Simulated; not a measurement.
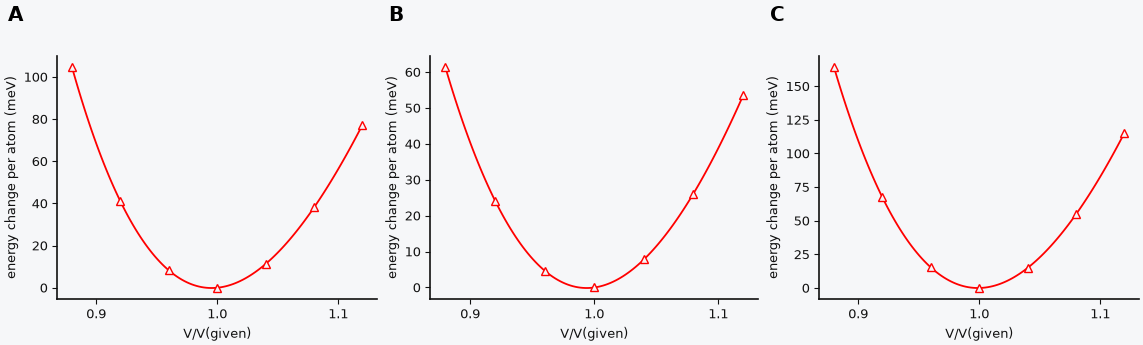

Each panel shows the energy change per atom against V/V(given) for one of these solids: Co, Fd-3m (No. 227), 14.9 Å³/atom; Nb, P6/mmm (No. 191), 18.5 Å³/atom; Y, P6_3/mmc (No. 194), 32.6 Å³/atom.

Calculation: plane-wave DFT, scalar-relativistic PAW made under PBE with cores redone for the functional, no dispersion; the given relaxed cell is scaled uniformly, energy at zero smearing counts from the unscaled cell, pressure at the given Fermi-Dirac smearing is positive in compression. Level: PBE, no spin polarisation.

Match the panels to the solids.

A is Co (energy change per atom from 0 meV to 105 meV, V0 14.87 Å³/atom, B0 133 GPa); B is Y (energy change per atom from 0.00 meV to 61.37 meV, V0 32.43 Å³/atom, B0 39.1 GPa); C is Nb (energy change per atom from 0 meV to 164 meV, V0 18.48 Å³/atom, B0 164 GPa).

For Co, limits of the calculation: held non-magnetic: a magnetic state may lie lower.

Timing: 21 timed runs behind this (PBE equation of state; inputs of 2 to 4 atoms) needed 3.4 to 16 s of wall time each (median 7.3 s), on one thread of Intel Xeon Platinum 8259CL (Skylake/Cascade Lake). The hosts were shared, so the times are rough. The program was a development build.
